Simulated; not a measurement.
SiO$_{2}$

```
Si O
1.0
     8.76701    0.00000    0.00000
     0.00000    2.69328    0.00000
     0.00000    0.00000    4.42456
Si O
4 8
Direct
  0.63540 0.25000 0.04136
  0.86460 0.75000 0.54136
  0.13540 0.25000 0.45864
  0.36460 0.75000 0.95864
  0.77445 0.25000 0.33845
  0.72555 0.75000 0.83845
  0.27445 0.25000 0.16155
  0.22555 0.75000 0.66155
  0.46590 0.25000 0.79011
  0.03410 0.75000 0.29011
  0.96590 0.25000 0.70989
  0.53410 0.75000 0.20989
```

Space group Pnma; a structure generated by program, which may or may not match a known phase; not relaxed (largest force 0.5 eV/Å); computed pressure about −13 GPa in this cell.

Theory: DFT LDA, scalar-relativistic, plane waves, PAW.

In a PAW calculation such maps are meaningful between the atoms, not at the nuclei.

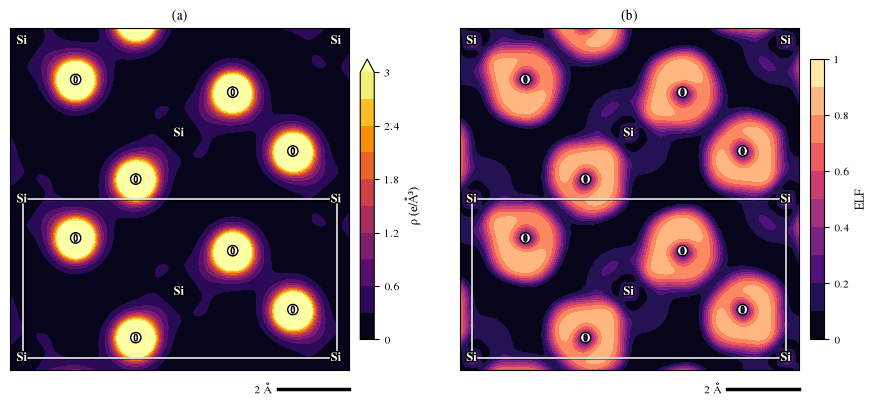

Figure 1. (a) valence charge density (pseudo); (b) ELF on the (010) plane of the conventional cell.

Interpret the plot.

The section cuts through Si and O sites.
Si–O (1.79 Å): the density is about 0.88 e/Å³ at the midpoint; the ELF peaks at about 0.85 between the atoms.
Si–O (1.86 Å): ρ is about 0.8 e/Å³ halfway; the ELF peaks at about 0.85 between the atoms.
Between the atoms the lowest density in this plane is 0.03 e/Å³.
The ELF also peaks beside O, away from the bonds: lone-pair regions.

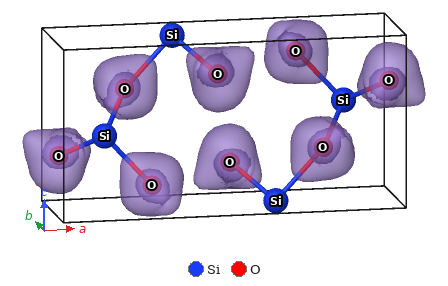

Figure 2. Isosurface of the electron localisation function at 0.75 (purple), seen slightly off an axis. Core shells and regions of very low density are left out. Sticks mark near contacts.

Describe the localisation domains.

The ELF exceeds this value in eight regions on O in which the atom's valence shell and bonds are merged, counted in one cell of 12 atoms. Any copies at cell faces, edges or corners count once. Along the contacts the grid gives the following. Si–O (1.78 Å): the ELF peaks at about 0.85 between the atoms.

Does the calculation make it a metal, or give it a gap?

It is gapped, with a Kohn–Sham gap of 5.6 eV at the computed k-points, an upper bound to the gap of this method.

Cost: the LDA single point behind this (12 atoms in its input) took 1.9 min of wall time on one thread of Arm Neoverse V1, with a peak memory of 0.71 GiB. Launch command: `dft run input.yaml --threads 1 --pin off --max-ram 2560MiB --backend cpu --events-out ev --progress --plain --runs-dir out`. The host was shared with other jobs. The program was a development build.
